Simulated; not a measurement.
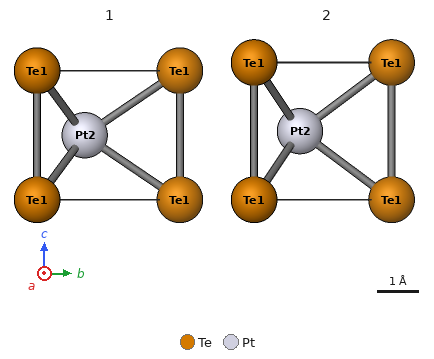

Two geometries of solid TePt (a generated structure, set up in P-6m2), drawn at one scale. One is the start of a relaxation, the other its converged end. A ball-and-stick model of the cell of the calculation, seen along the a axis.

Level of theory: DFT PBE, scalar-relativistic, plane waves, PAW. (plane-wave cutoff 420 eV; k-point mesh 18 × 18 × 16; occupations gaussian; smearing width 0.1 eV; no spin polarisation; cell and atoms relaxed; force threshold 0.01 eV/Å; at most 80 steps)

Which geometry has the lower energy?

Structure 1 is the relaxed one. No atom moves by more than 0.005 Å relative to the cell. Cell: a = b 3.930 → 4.081 Å (+3.8 %), c 3.397 → 3.195 Å (−6.0 %). Volume +1.4 %. Near-neighbour distances that change, for instance: Te1–Te1 3.397 → 3.195 Å, Te1–Pt2 2.834 → 2.846 Å. Bond angles that change, for instance: Te1–Pt2–Te1 73.6° → 68.3°, Te1–Pt2–Te1 87.8° → 91.6°. The space group stays P-6m2 (No. 187). After 5 accepted moves (9 points after the start) the energy has fallen by 8.5 meV per cell of the calculation. All forces vanish by symmetry, so only the cell relaxes. Pressure: 0.12 GPa at the start and −0.02 GPa at the end. The line search rejected the trial steps at points 1, 5, 6 of the run, counted from 0. The SCF was repeated once at an unchanged geometry on a basis and grid sized afresh for the cell, which shifted the energy by less than 0.05 meV per cell of the calculation at most. Cost: 5.2 min on 1 thread of Arm Neoverse V1, on a shared host, peak memory 0.6 GiB.
